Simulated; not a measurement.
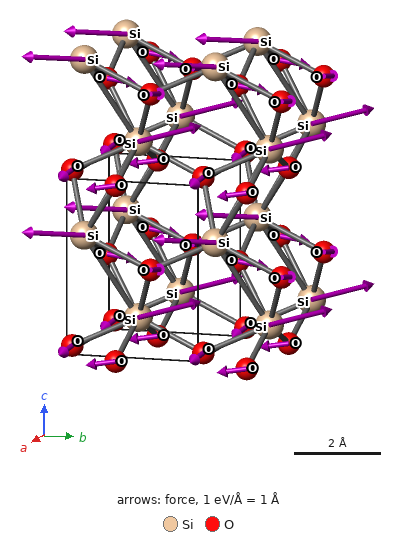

Starting geometry of crystalline SiO$_{2}$ (a generated structure, set up in Cmc2_1) (coarse preliminary run) with the computed forces as purple arrows. Style: ball-and-stick. Shown: the cell of the calculation, repeated 2 × 2 × 2 with one cell outlined, slightly off an axis.

All numbers below come from DFT PBE, scalar-relativistic, plane waves, PAW. (plane-wave cutoff 420 eV; k-point mesh 6 × 6 × 4; occupations gaussian; smearing width 0.1 eV; no spin polarisation; cell and atoms relaxed; force threshold 0.04 eV/Å; at most 70 steps)

### What follows when this structure is relaxed?

It isn't relaxed: the largest force vector, on Si atoms, is 1.68 eV/Å. The atoms end up moving mostly along the starting forces (cosine between the two patterns 0.96). After 8 accepted moves (10 points after the start) the energy has fallen by 1.203 eV per cell of the calculation. The largest force component goes from 1.7 to 0.0048 eV/Å. The pressure goes from 52.14 to 0.03 GPa. The SCF was repeated twice at an unchanged geometry on a basis and grid sized afresh for the cell, which shifted the energy by 92.5 meV per cell of the calculation at most. The largest moves relative to the cell, 0.082 Å, are those of Si atoms. By element the largest moves are Si 0.082 Å, O 0.059 Å. The drawn cell changes as follows: a = b 3.200 → 3.374 Å (+5.4 %), c 4.201 → 4.394 Å (+4.6 %), γ 91.8° → 93.9°; the volume changes by +16.1 %. Among the contacts that change: Si–Si 2.544 → 2.779 Å, O–Si 1.769 → 1.953 Å, O–Si 1.751 → 1.798 Å. Among the angles between lasting bonds that change: Si–O–Si 92.6° → 95.5°. The space group stays Cmc2_1 (No. 36). Cost: 39 s on 1 thread of AMD EPYC 7R43 64-Core Processor (Zen 3), on a shared host, peak memory 0.41 GiB.
